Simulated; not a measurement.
System: Ge.

How it was computed, with an electronic-structure code: a formula put on the sites of a structure type, uncorrected energy per atom over the elements' standard states (H N O F Cl as gases), plane-wave PAW DFT, cell and atoms relaxed at 0 K and 0 GPa, spin start parallel or as listed, metals to 4 meV/atom. Level: r2SCAN, no spin polarisation.

wave cutoff 500 eV.

The names give the starting types; a cell can relax into another structure.

Describe the result: the energy above the element's standard state of each starting structure type. The cases: alpha-mercury type; alpha-gallium type; indium (bct); simple cubic; fcc; bcc.

The same space group, volume and energy are reached by alpha-mercury type and simple cubic (No. 221). The lowest are alpha-mercury type and simple cubic, which are equal within what the calculation resolves; the next, alpha-gallium type, is 0.023 eV/atom higher.

```csv
starting structure type,energy above the element's standard state (eV/atom),volume per atom (Å³),final space group number
alpha-mercury type,0.357,19.25,221
alpha-gallium type,0.380,20.27,64
indium (bct),0.567,19.04,139
simple cubic,0.359,19.25,221
fcc,0.581,19.04,225
bcc,0.579,18.72,229
```

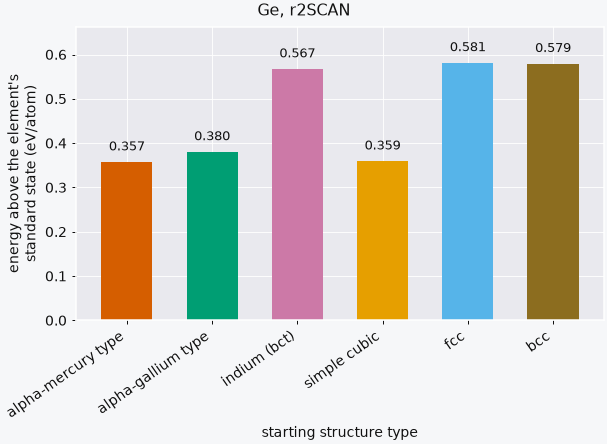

Timing: 6 timed runs behind this (r2SCAN cell relaxation) took 11 s to 4.3 min of wall time each (median 81 s), on one thread (processor not recorded). The program was a development build.
